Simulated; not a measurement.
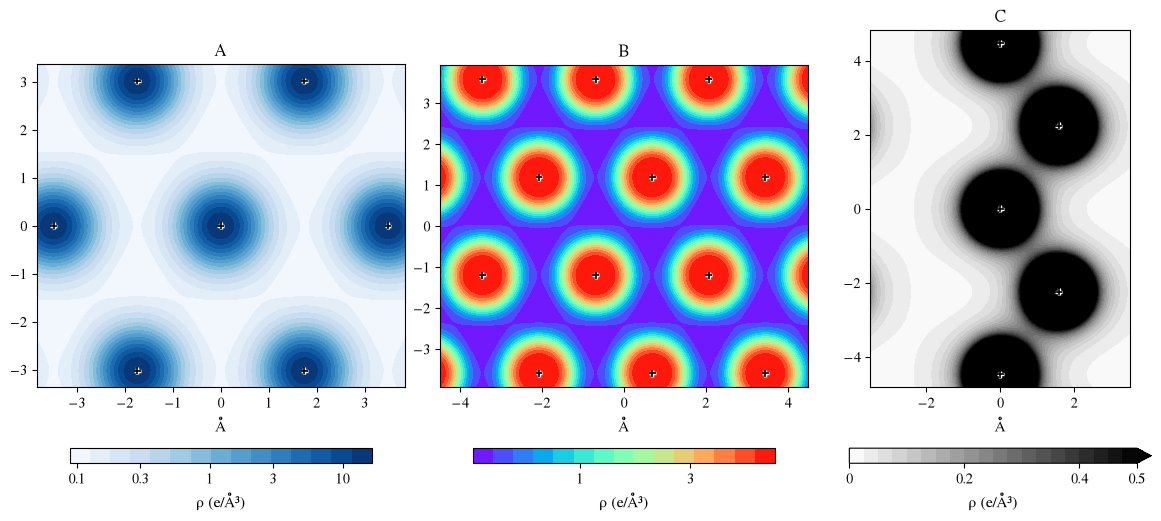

The valence electron density of 3 systems, each on a plane through atoms (crosses mark nuclei in the plane).

Level of theory: DFT, r2SCAN, plane waves (500 eV) with PAW, scalar-relativistic.

System 1: Sn, the (001) plane of the conventional cell. Space group P6₃/mmc; set up as Sn, dhcp; a generated structure, not necessarily the stable one; changed on purpose from its base cell (volume × 1.12); computed pressure about −4 GPa in this cell.

```cif
data_structure
_symmetry_space_group_name_H-M 'P 1'
_symmetry_Int_Tables_number 1
_cell_length_a 3.4865
_cell_length_b 3.4865
_cell_length_c 11.5488
_cell_angle_alpha 90.000
_cell_angle_beta 90.000
_cell_angle_gamma 120.000
_cell_volume 121.58
loop_
_atom_site_label
_atom_site_type_symbol
_atom_site_fract_x
_atom_site_fract_y
_atom_site_fract_z
_atom_site_occupancy
Sn1 Sn 0.00000 0.00000 0.00000 1
Sn2 Sn 0.00000 0.00000 0.50000 1
Sn3 Sn 0.33333 0.66667 0.25000 1
Sn4 Sn 0.66667 0.33333 0.75000 1
```

System 2: Cd, the (101) plane of the conventional cell. Space group Fd-3m; set up as Cd, diamond; a generated structure, not necessarily the stable one; changed on purpose from its base cell (volume × 0.92); computed pressure about 2 GPa in this cell.

```
CELL_PARAMETERS angstrom
6.32884 0.00000 0.00000
0.00000 6.32884 0.00000
0.00000 0.00000 6.32884
ATOMIC_POSITIONS crystal
Cd 0.75000 0.25000 0.25000
Cd 0.25000 0.75000 0.25000
Cd 0.25000 0.25000 0.75000
Cd 0.75000 0.75000 0.75000
Cd 0.50000 0.00000 0.00000
Cd 0.00000 0.50000 0.00000
Cd 0.00000 0.00000 0.50000
Cd 0.50000 0.50000 0.50000
```

System 3: Re, the (001) plane of the conventional cell. Space group P6₃/mmc; set up as Re, dhcp; a generated structure, not necessarily the stable one; a base cell at its own volume; computed without spin polarisation.

```yaml
crystal:
  lattice:
    - [2.76059, 0.00000, 0.00000]
    - [-1.38030, 2.39074, 0.00000]
    - [0.00000, 0.00000, 8.90496]
  atoms:
    - { symbol: Re, position: [0.00000, 0.00000, 0.00000] }
    - { symbol: Re, position: [0.00000, 0.00000, 0.50000] }
    - { symbol: Re, position: [0.33333, 0.66667, 0.25000] }
    - { symbol: Re, position: [0.66667, 0.33333, 0.75000] }
```

Match each panel to its system.

Panel A is system 1, Sn: the plane holds Sn. Sn–Sn (3.49 Å): ρ is about 0.12 e/Å³ halfway. Panel B is system 3, Re: the plane holds Re. Re–Re (2.76 Å): ρ at the midpoint is about 0.42 e/Å³. Panel C is system 2, Cd: the plane holds Cd. Cd–Cd (2.74 Å): ρ at the midpoint is about 0.28 e/Å³.

Timing: 3 timed runs behind this (r2SCAN equation of state; inputs of 2 to 4 atoms) needed 15 to 48 s of wall time each, on one thread of Intel Xeon Platinum 8259CL (Skylake/Cascade Lake). Launch command: `dft run input.yaml --threads 1 --pin off --max-ram 3584MiB --backend cpu --events-out ev --progress --plain --runs-dir out`. The hosts were shared, so the times are rough. The program was a development build.
